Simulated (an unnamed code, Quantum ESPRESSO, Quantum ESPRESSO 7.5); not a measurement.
## Ballistic transmission: Pb chain with a Cl atom bridging one bond

How well does the junction conduct in the ballistic limit? It is: Pb chain with a Cl atom bridging one bond.

Main program and level: Quantum ESPRESSO 7.5; plane-wave DFT, PBE, GBRV ultrasoft pseudopotentials (cross-check by the unnamed code with PAW datasets).

## 1. The starting structure

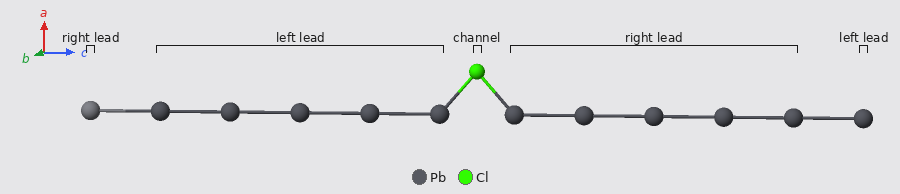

Start, viewed from the side, with the c axis across the page; lead dark grey, chlorine green. Some periodic images of atoms are drawn too.

The cell holds 11 atoms: 10 Pb and 1 Cl. Its edges and angles: a = 7.500 Å, b = 7.500 Å, c = 29.200 Å, α = 90.0°, β = 90.0°, γ = 90.0°. Regions: left lead, 5 atoms (5 Pb); channel, 1 atom (1 Cl); right lead, 5 atoms (5 Pb). Vacuum lies along a and b. The structure is stacked along c, and the current runs across the ab planes.

Structure file:

```cif
data_structure
_symmetry_space_group_name_H-M 'P 1'
_symmetry_Int_Tables_number 1
_cell_length_a 7.5000
_cell_length_b 7.5000
_cell_length_c 29.2000
_cell_angle_alpha 90.000
_cell_angle_beta 90.000
_cell_angle_gamma 90.000
_cell_volume 1642.50
loop_
_atom_site_label
_atom_site_type_symbol
_atom_site_fract_x
_atom_site_fract_y
_atom_site_fract_z
_atom_site_occupancy
Pb1 Pb 0.50000 0.50000 0.00000 1
Pb2 Pb 0.50000 0.50000 0.09932 1
Pb3 Pb 0.50000 0.50000 0.19863 1
Pb4 Pb 0.50000 0.50000 0.29795 1
Pb5 Pb 0.50000 0.50000 0.39726 1
Cl6 Cl 0.73468 0.50000 0.45034 1
Pb7 Pb 0.50000 0.50000 0.50342 1
Pb8 Pb 0.50000 0.50000 0.60274 1
Pb9 Pb 0.50000 0.50000 0.70205 1
Pb10 Pb 0.50000 0.50000 0.80137 1
Pb11 Pb 0.50000 0.50000 0.90068 1
```

This run has no spin polarisation although its electron count is odd. A spin-polarised state was not tried and may lie lower.

## 2. Ground state

One periodic cell holds a stretch of lead, the junction and more lead; the atoms stay as built.

scf.in

```
&control
  prefix = 'scf'
  outdir = './out'
  pseudo_dir = './pseudo'
  calculation = 'scf'
  tprnfor = .true.
/
&system
  ibrav = 0
  nat = 11
  ntyp = 2
  ecutwfc = 34
  ecutrho = 170
  occupations = 'smearing'
  smearing = 'mv'
  degauss = 0.01
/
&electrons
  conv_thr = 1e-07
  mixing_beta = 0.25
  electron_maxstep = 120
  mixing_mode = 'local-TF'
/
ATOMIC_SPECIES
  Pb  207.2000  pb_pbe_v1.uspp.F.UPF
  Cl  35.4500  cl_pbe_v1.4.uspp.F.UPF
CELL_PARAMETERS angstrom
  7.50000000000000 0.00000000000000 0.00000000000000
  0.00000000000000 7.50000000000000 0.00000000000000
  0.00000000000000 0.00000000000000 29.20000000000000
ATOMIC_POSITIONS crystal
  Pb  0.500000000000 0.500000000000 0.000000000000
  Pb  0.500000000000 0.500000000000 0.099315068493
  Pb  0.500000000000 0.500000000000 0.198630136986
  Pb  0.500000000000 0.500000000000 0.297945205479
  Pb  0.500000000000 0.500000000000 0.397260273973
  Cl  0.734679245000 0.500000000000 0.450342465753
  Pb  0.500000000000 0.500000000000 0.503424657534
  Pb  0.500000000000 0.500000000000 0.602739726027
  Pb  0.500000000000 0.500000000000 0.702054794521
  Pb  0.500000000000 0.500000000000 0.801369863014
  Pb  0.500000000000 0.500000000000 0.900684931507
K_POINTS automatic
  1 1 3 0 0 0
```

The run is started by

```console
OMP_NUM_THREADS=1 mpirun -n 2 pw.x -nk 1 -in scf.in > scf.out
```

What it wrote:

```text
Program PWSCF v.7.5 starts
[citation notice left out]

     Parallel version (MPI & OpenMP), running on       2 processor cores
     Number of MPI processes:                 2
     Threads/MPI process:                     1

     MPI processes distributed on     1 nodes
[...]
Current dimensions of program PWSCF are:
     Max number of different atomic species (ntypx) = 10
     Max number of k-points (npk) =  40000
     Max angular momentum in pseudopotentials (lmaxx) =  4
     Message from routine setup:
     using ibrav=0 with symmetry is DISCOURAGED, use correct ibrav instead

     R & G space division:  proc/nbgrp/npool/nimage =       2
     Subspace diagonalization in iterative solution of the eigenvalue problem:
     a serial algorithm will be used

     Parallelization info
     --------------------
     sticks:   dense  smooth     PW     G-vecs:    dense   smooth      PW
     Min        1354    1088    276               207550   148442   18918
     Max        1355    1089    277               207571   148451   18929
     Sum        2709    2177    553               415121   296893   37847

     Using Slab Decomposition

     bravais-lattice index     =            0
     lattice parameter (alat)  =      14.1729  a.u.
     unit-cell volume          =   11084.1394 (a.u.)^3
     number of atoms/cell      =           11
     number of atomic types    =            2
     number of electrons       =       147.00
     number of Kohn-Sham states=           89
     kinetic-energy cutoff     =      34.0000  Ry
     charge density cutoff     =     170.0000  Ry
     scf convergence threshold =      1.0E-07
     mixing beta               =       0.2500
     number of iterations used =            8  local-TF  mixing
     Exchange-correlation=  SLA  PW   PBX  PBC
                           (   1   4   3   4   0   0   0)

     celldm(1)=  14.172946  celldm(2)=   0.000000  celldm(3)=   0.000000
     celldm(4)=   0.000000  celldm(5)=   0.000000  celldm(6)=   0.000000

     crystal axes: (cart. coord. in units of alat)
               a(1) = (   1.000000   0.000000   0.000000 )
               a(2) = (   0.000000   1.000000   0.000000 )
               a(3) = (   0.000000   0.000000   3.893333 )

     reciprocal axes: (cart. coord. in units 2 pi/alat)
               b(1) = (  1.000000  0.000000  0.000000 )
               b(2) = (  0.000000  1.000000  0.000000 )
               b(3) = (  0.000000  0.000000  0.256849 )

     PseudoPot. # 1 for Pb read from file:
     ./pseudo/pb_pbe_v1.uspp.F.UPF
     Pseudo is Ultrasoft + core correction, Zval = 14.0
     Generated by new atomic code, or converted to UPF format
     Using radial grid of  899 points,  6 beta functions with:
                l(1) =   0
                l(2) =   0
                l(3) =   1
                l(4) =   1
                l(5) =   2
                l(6) =   2
     Q(r) pseudized with  6 coefficients,  rinner =    1.000   1.000   1.000
                                                       1.000   1.000

     PseudoPot. # 2 for Cl read from file:
     ./pseudo/cl_pbe_v1.4.uspp.F.UPF
     Pseudo is Ultrasoft + core correction, Zval =  7.0
     Generated by new atomic code, or converted to UPF format
     Using radial grid of  909 points,  6 beta functions with:
                l(1) =   0
                l(2) =   0
                l(3) =   1
                l(4) =   1
                l(5) =   2
                l(6) =   2
     Q(r) pseudized with  8 coefficients,  rinner =    1.300   1.300   1.300
                                                       1.300   1.300

     atomic species   valence    mass     pseudopotential
     Pb               14.00   207.20000     Pb( 1.00)
     Cl                7.00    35.45000     Cl( 1.00)

      2 Sym. Ops. (no inversion) found

   Cartesian axes

     site n.     atom                  positions (alat units)
         1        Pb     tau(   1) = (   0.5000000   0.5000000   0.0000000  )
         2        Pb     tau(   2) = (   0.5000000   0.5000000   0.3866667  )
         3        Pb     tau(   3) = (   0.5000000   0.5000000   0.7733333  )
         4        Pb     tau(   4) = (   0.5000000   0.5000000   1.1600000  )
         5        Pb     tau(   5) = (   0.5000000   0.5000000   1.5466667  )
         6        Cl     tau(   6) = (   0.7346792   0.5000000   1.7533333  )
         7        Pb     tau(   7) = (   0.5000000   0.5000000   1.9600000  )
         8        Pb     tau(   8) = (   0.5000000   0.5000000   2.3466667  )
         9        Pb     tau(   9) = (   0.5000000   0.5000000   2.7333333  )
        10        Pb     tau(  10) = (   0.5000000   0.5000000   3.1200000  )
        11        Pb     tau(  11) = (   0.5000000   0.5000000   3.5066667  )

     number of k points=     2  Marzari-Vanderbilt smearing, width (Ry)=  0.0100
                       cart. coord. in units 2pi/alat
        k(    1) = (   0.0000000   0.0000000   0.0000000), wk =   0.6666667
        k(    2) = (   0.0000000   0.0000000   0.0856164), wk =   1.3333333

     Dense  grid:   415121 G-vectors     FFT dimensions: (  60,  60, 240)

     Smooth grid:   296893 G-vectors     FFT dimensions: (  54,  54, 216)

     Estimated max dynamical RAM per process >     934.94 MB

     Estimated total dynamical RAM >       1.83 GB

     Check: negative core charge=   -0.000002

     Initial potential from superposition of free atoms

     starting charge     146.9765, renormalised to     147.0000

     negative rho (up, down):  1.686E-01 0.000E+00
     Starting wfcs are   94 randomized atomic wfcs

     total cpu time spent up to now is        4.3 secs

     per-process dynamical memory:   219.7 Mb

     Self-consistent Calculation

     iteration #  1     ecut=    34.00 Ry     beta= 0.25
     Davidson diagonalization with overlap
     ethr =  1.00E-02,  avg # of iterations =  2.0

     Threshold (ethr) on eigenvalues was too large:
     Diagonalizing with lowered threshold

     Davidson diagonalization with overlap
     ethr =  2.21E-04,  avg # of iterations =  9.5

     negative rho (up, down):  1.697E-01 0.000E+00

     total cpu time spent up to now is       23.3 secs

     total energy              =   -1673.95224821 Ry
     estimated scf accuracy    <       0.33938437 Ry

     iteration #  2     ecut=    34.00 Ry     beta= 0.25
[...]
negative rho (up, down):  1.747E-01 0.000E+00

[...]
total energy              =   -1673.90641931 Ry
     estimated scf accuracy    <       0.20488170 Ry

     iteration #  3     ecut=    34.00 Ry     beta= 0.25
[...]
negative rho (up, down):  1.742E-01 0.000E+00

[...]
total energy              =   -1673.91719664 Ry
     estimated scf accuracy    <       0.02387523 Ry

     iteration #  4     ecut=    34.00 Ry     beta= 0.25
[...]
c_bands:  1 eigenvalues not converged
[...]
negative rho (up, down):  1.750E-01 0.000E+00

[...]
total energy              =   -1673.91547232 Ry
     estimated scf accuracy    <       0.01219109 Ry

     iteration #  5     ecut=    34.00 Ry     beta= 0.25
[...]
negative rho (up, down):  1.752E-01 0.000E+00

[...]
total energy              =   -1673.91610631 Ry
     estimated scf accuracy    <       0.00406062 Ry

     iteration #  6     ecut=    34.00 Ry     beta= 0.25
[...]
negative rho (up, down):  1.756E-01 0.000E+00

[...]
total energy              =   -1673.91670238 Ry
     estimated scf accuracy    <       0.00100640 Ry

     iteration #  7     ecut=    34.00 Ry     beta= 0.25
[...]
negative rho (up, down):  1.782E-01 0.000E+00

[...]
total energy              =   -1673.91691170 Ry
     estimated scf accuracy    <       0.00056760 Ry

     iteration #  8     ecut=    34.00 Ry     beta= 0.25
[...]
negative rho (up, down):  1.784E-01 0.000E+00

[...]
total energy              =   -1673.91701436 Ry
     estimated scf accuracy    <       0.00004594 Ry

     iteration #  9     ecut=    34.00 Ry     beta= 0.25
[...]
negative rho (up, down):  1.789E-01 0.000E+00

[...]
total energy              =   -1673.91705934 Ry
     estimated scf accuracy    <       0.00003545 Ry

     iteration # 10     ecut=    34.00 Ry     beta= 0.25
[...]
negative rho (up, down):  1.793E-01 0.000E+00

[...]
total energy              =   -1673.91706195 Ry
     estimated scf accuracy    <       0.00000661 Ry

     iteration # 11     ecut=    34.00 Ry     beta= 0.25
[...]
negative rho (up, down):  1.794E-01 0.000E+00

[...]
total energy              =   -1673.91706385 Ry
     estimated scf accuracy    <       0.00000059 Ry

     iteration # 12     ecut=    34.00 Ry     beta= 0.25
[...]
negative rho (up, down):  1.794E-01 0.000E+00

[...]
total energy              =   -1673.91706466 Ry
     estimated scf accuracy    <       0.00000017 Ry

     iteration # 13     ecut=    34.00 Ry     beta= 0.25
[...]
negative rho (up, down):  1.793E-01 0.000E+00

[...]
End of self-consistent calculation

          k = 0.0000 0.0000 0.0000 ( 37103 PWs)   bands (ev):

   -20.0750 -18.7348 -18.5729 -18.5394 -18.5337 -18.4851 -18.3868 -18.3399
   -18.3283 -18.3179 -18.2707 -18.2535 -18.2298 -18.1227 -18.1208 -18.0735
   -18.0705 -18.0144 -18.0023 -17.9976 -17.9634 -17.9613 -17.9607 -17.9592
   -17.9530 -17.9286 -17.9183 -17.9164 -17.9088 -17.9019 -17.8992 -17.8985
   -17.8936 -17.8916 -17.8899 -17.8764 -17.8713 -17.8687 -17.8685 -17.8560
   -17.8542 -17.7784 -17.7751 -17.7225 -17.7222 -17.6939 -17.6910 -17.6609
   -17.5420 -17.4599 -17.2815 -10.6139 -10.5617 -10.4555 -10.1803  -9.9128
    -9.3901  -9.0405  -8.2762  -7.7630  -7.0004  -6.2574  -5.6795  -5.5228
    -3.1570  -1.9975  -1.9829  -1.7051  -1.6626  -1.5548  -1.4925  -1.4211
    -1.1721  -1.0253  -0.8386  -0.7985  -0.4096  -0.1405   0.1184   0.1901
     0.2942   0.5877   0.9059   0.9954   1.1810   1.4170   1.4714   1.6498
     1.6531

          k = 0.0000 0.0000 0.0856 ( 37146 PWs)   bands (ev):

   -20.0750 -18.7340 -18.5782 -18.5651 -18.4851 -18.4808 -18.3883 -18.3868
   -18.3254 -18.3179 -18.2769 -18.2535 -18.1770 -18.1218 -18.1202 -18.0774
   -18.0724 -18.0421 -18.0042 -17.9992 -17.9671 -17.9633 -17.9607 -17.9592
   -17.9592 -17.9321 -17.9183 -17.9164 -17.9055 -17.9021 -17.8990 -17.8985
   -17.8916 -17.8899 -17.8837 -17.8731 -17.8712 -17.8689 -17.8687 -17.8516
   -17.8351 -17.7825 -17.7771 -17.7211 -17.7187 -17.6944 -17.6926 -17.6760
   -17.5341 -17.4622 -17.2815 -10.6055 -10.5808 -10.4289 -10.2236  -9.8451
    -9.4926  -8.9199  -8.3969  -7.6624  -7.0468  -6.2574  -5.6472  -5.5498
    -3.0367  -2.5264  -1.6967  -1.6817  -1.5901  -1.5212  -1.3550  -1.3472
    -1.1282  -1.1243  -0.8622  -0.6683  -0.4111  -0.3204  -0.3101   0.2902
     0.3060   0.7222   0.7629   1.1970   1.3289   1.4694   1.5376   1.5690
     1.6465

     the Fermi energy is    -1.0551 ev

!    total energy              =   -1673.91706480 Ry
     estimated scf accuracy    <       0.00000003 Ry
     smearing contrib. (-TS)   =      -0.00076863 Ry
     internal energy E=F+TS    =   -1673.91629617 Ry

     The total energy is F=E-TS. E is the sum of the following terms:
     one-electron contribution =   -1489.32170875 Ry
     hartree contribution      =     790.52481935 Ry
     xc contribution           =    -642.52220780 Ry
     ewald contribution        =    -332.59719898 Ry

     convergence has been achieved in  13 iterations

     negative rho (up, down):  1.793E-01 0.000E+00

     Forces acting on atoms (cartesian axes, Ry/au):

     atom    1 type  1   force =    -0.00020087    0.00000000   -0.00027985
     atom    2 type  1   force =     0.00106613    0.00000000    0.00143238
     atom    3 type  1   force =     0.00056234    0.00000000    0.00497963
     atom    4 type  1   force =     0.00098032    0.00000000   -0.02421640
     atom    5 type  1   force =    -0.12529439    0.00000000   -0.07788050
     atom    6 type  2   force =     0.24576965    0.00000000   -0.00002048
     atom    7 type  1   force =    -0.12534624    0.00000000    0.07777817
     atom    8 type  1   force =     0.00101348    0.00000000    0.02426062
     atom    9 type  1   force =     0.00058469    0.00000000   -0.00491822
     atom   10 type  1   force =     0.00106928    0.00000000   -0.00138578
     atom   11 type  1   force =    -0.00020438    0.00000000    0.00025043

     Total force =     0.324285     Total SCF correction =     0.000579

[...]
=------------------------------------------------------------------------------=
   JOB DONE.
=------------------------------------------------------------------------------=
```

It took 2.7 min on 2 MPI ranks of Arm Neoverse V2, shared host; peak memory 1.8 GiB.

Numbers from this step:

* free energy: -22774.8019 eV
* Fermi energy: -1.055 eV

The program's own clock; routines nest. Time by routine:

```
     routine  wall time (s)  calls
       PWSCF          162.8      1
   electrons          155.7      1
     c_bands          98.29     14
     cegterg          96.61     28
       h_psi          61.52    181
        fftw          50.32  15414
    vloc_psi          45.24    181
    sum_band          29.38     14
        newd          15.83     14
      calbec          11.61    217
     mix_rho          11.48     14
  add_vuspsi            7.9    181
h_psi:calbec           7.86    181
       s_psi           7.85    181
```

The run needed 13 iterations to bring the estimated error under 1e-07 Ry; the largest force on any atom, held or free, is 6.32 eV/Å.

(Part 1 of 4 ends here.)

[Logs are printed without paths, hosts, clocks, repeated set-up lines and the standing remarks that a program may print on its own settings, such as how far it seeks lower states.]

[Hosts, paths, dates, database ids (printed as entryN), source tags and the programs' standing remarks are cut or masked in the printed files.]

[Maps of the electrostatic potential energy from the unnamed code leave out the sawtooth potential of an applied field or a dipole correction, so their vacuum need not be flat; planar profiles and work functions include it.]
